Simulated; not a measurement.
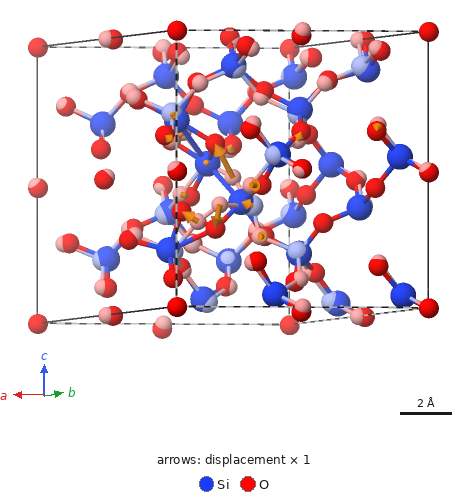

A relaxation of a defect cell of composition Si24O49 (cell charge −2). The starting structure is drawn faded, the final one solid; orange arrows show the displacements, at their true length.

The picture is a ball-and-stick view of the cell of the calculation (origin shifted), seen from a free direction.

All numbers below come from DFT, PBEsol, PAW, plane waves. Settings: plane-wave cutoff 420 eV; k-point mesh 1 × 1 × 1; mesh shifted by (0.25, 0.25, 0.25); no spin polarisation; atoms relaxed in a fixed cell; force threshold 0.03 eV/Å; at most 80 steps.

### Atoms of which element are displaced furthest, and by how much?

Oxygen: up to 1.65 Å, against 0.52 Å for silicon.

### Describe the change and its energy.

An O atom moves most: 1.65 Å along [3 2 3]. Largest moves by element: O 1.65 Å, Si 0.52 Å. The lattice vectors keep their values. Among the contacts that change: O–Si 3.556 → 1.764 Å, O–Si 1.442 → 2.512 Å, O–O 1.569 → 2.523 Å, O–Si 2.695 → 2.040 Å. New near contacts form, among them: O–Si (2.20 → 1.68 Å), O–Si (3.56 → 1.76 Å), Si–Si (2.99 → 2.48 Å). Near contacts open, among them: O–Si (1.44 → 2.51 Å). Among the angles between lasting bonds that change: Si–O–O 167.4° → 80.5°, Si–O–Si 143.3° → 97.7°, O–Si–O 108.0° → 151.5°. Over 37 geometry steps the energy falls by 17.991 eV per cell of the calculation. The largest force component goes from 36 to 0.023 eV/Å.

Limits of the set-up: the cell is charged, on a uniform background, and energies carry no finite-size correction.

Timing: the PBEsol relaxation behind this (73 atoms in its input) took 36 s (wall time) on one NVIDIA GB300 GPU, with 8 threads of Arm Neoverse V2. The command was `dft run in.yaml --threads 8 --pin off --max-ram 118750MiB --runs-dir r --events-out ev --progress --plain --backend cuda --devices 0,`. The host was shared with other jobs. The program was a development build.
